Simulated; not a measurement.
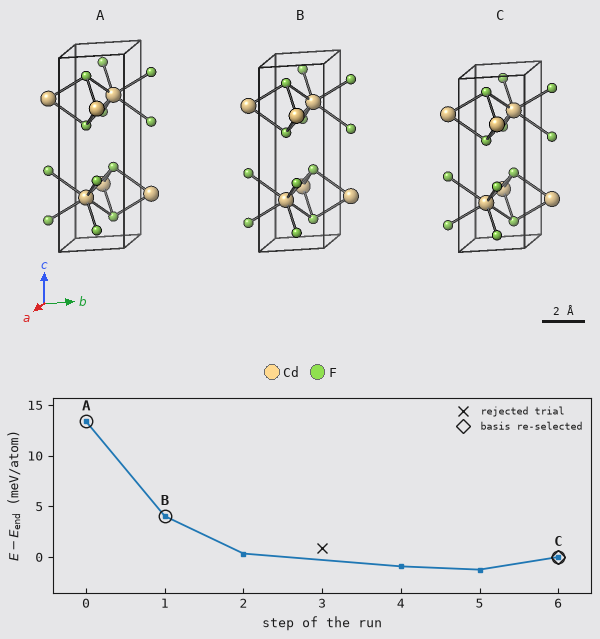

Frames of a relaxation of crystalline CdF$_{2}$ (built on the MoS2-164 type type), marked on the history of the run. The picture is a ball-and-stick view of the cell of the calculation, seen slightly off an axis.

These are results of DFT, r2SCAN+rVV10, plane waves, PAW, not measurements. Settings: plane-wave cutoff 500 eV; k-point mesh 12 × 12 × 4; occupations fermi dirac; smearing width 0.03 eV; no spin polarisation; cell and atoms relaxed; force threshold 0.01 eV/Å; at most 120 steps.

> What happens along the run?

The energy falls by 13.4 meV per atom in 4 accepted moves (6 points after the start). The largest force component goes from 0.0021 to 0.0025 eV/Å. Pressure: −1.18 GPa at the start and −0.01 GPa at the end. The line search rejected the trial step at point 3 of the run, counted from 0. At 1 point the geometry stayed and the basis and grid were re-selected for the new cell (energy shift of 1.2 meV per atom at most each time). The largest moves relative to the cell, 0.11 Å, are those of F atoms. Cd stays in place. The volume changes by −8.9 %, with a = b 3.287 → 3.319 Å (+1.0 %), c 9.654 → 8.623 Å (−10.7 %). The space group (tolerance 0.01 Å) goes from P-3m1 (No. 164) to P6_3/mmc (No. 194). Energy changes below include the shifts from bases selected anew. From step 0 to 1: F atoms move most (0.06 Å), volume −5.7 %, energy −9.3 meV per atom. From step 1 to 6: F atoms move most (0.05 Å), volume −3.5 %, energy −4.0 meV per atom.

Time and hardware: the r2SCAN+rVV10 relaxation behind this (6 atoms in its input) took 2.2 min (wall time) on 2 threads of Intel Xeon at 2.7 GHz, with a peak memory of 0.85 GiB. Launch command: `dft run input.yaml --threads 2 --pin off --max-ram 2211MiB --backend cpu --events-out ev --progress --plain --runs-dir out`. The host was shared with other jobs. The program was a development build.
